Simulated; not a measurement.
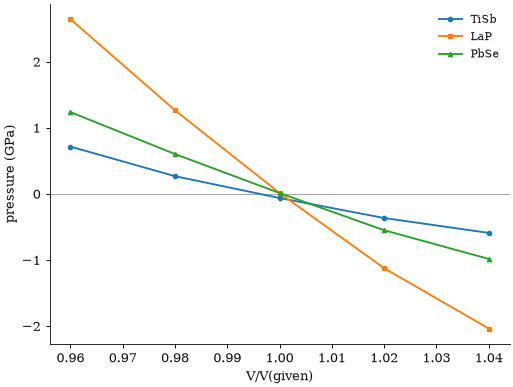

Pressure against V/V(given), with one curve for each compound, for LaP, PbSe and TiSb (all in space group P4/nmm (No. 129)).

Settings that differ: TiSb: k mesh 8×8×6; LaP: k mesh 6×6×8; PbSe: k mesh 6×6×8; V(given) differs: TiSb 26.85 Å³/atom, LaP 23.88 Å³/atom, PbSe 27.47 Å³/atom.

For TiSb, the pressure falls from 0.717 GPa at V/V(given) 0.96 to −0.589 GPa at 1.04, and changes sign near 1.00. For LaP, the pressure falls from 2.645 GPa at V/V(given) 0.96 to −2.036 GPa at 1.04, and changes sign near 1.00. For PbSe, the pressure falls from 1.239 GPa at V/V(given) 0.96 to −0.983 GPa at 1.04, and changes sign near 1.00.

How it was computed, with an electronic-structure code: plane-wave density functional theory, PAW datasets, Gaussian smearing 0.05 eV: equation of state, the given cell scaled in volume with shape and atoms relaxed at each volume (as far as symmetry leaves them free). Level: PBEsol, no spin polarisation.

```csv
setting,value
PAW set,soft_2
wave cutoff,420 eV
symmetry use,detected
```

One of the inputs:
```
crystal:
  lattice:
    - [5.1514041485, 0.0, 0.0]
    - [0.0, 5.1514041485, 0.0]
    - [0.0, 0.0, 3.6000558476]
  atoms:
    - { symbol: La, position: [0.5, 0.0, 0.3660917388] }
    - { symbol: La, position: [0.0, 0.5, 0.6339082612] }
    - { symbol: P, position: [0.0, 0.0, 0.0] }
    - { symbol: P, position: [0.5, 0.5, 0.0] }
basis:
  ecutwfc: 420
  ecutrho_ratio: 4
kpoints:
  mp_grid: { grid: [6, 6, 8] }
  band_path:
    path:
      - [[0.0, 0.0, 0.0], [0.0, 0.5, 0.0], [0.5, 0.5, 0.0], [0.0, 0.0, 0.0], [0.0, 0.0, 0.5], [0.0, 0.5, 0.5], [0.5, 0.5, 0.5], [0.0, 0.0, 0.5]]
      - [[0.0, 0.5, 0.0], [0.0, 0.5, 0.5]]
      - [[0.5, 0.5, 0.0], [0.5, 0.5, 0.5]]
    npoints: 14
hamiltonian:
  xc: pbesol
scf:
  occupations: { method: gaussian, width: 0.05 }
  n_extra_bands: 17
output:
  forces: true
  stress: true
  eigenvalues: true
  populations: true
  hubbard: { sites: [{ species: La, l: f }] }
  dos: { projected: true, de: 0.02, nscf_kmesh: { grid: [9, 9, 12] } }
  bader: false
```

Run as:
```bash
dft run input.yaml --threads 4 --pin off --max-ram 4096MiB --backend cpu --events-out ev --progress --plain --runs-dir out
```

Wall time of the runs with 4 atoms in the input, where recorded: PBEsol single point (3 runs), 7.4 to 26 s each; PBEsol fixed-volume relaxation (12 runs), 8.1 to 24 s each. They ran on 4 threads (processor not recorded). Each time covers all that its run computed. The program was a development build.
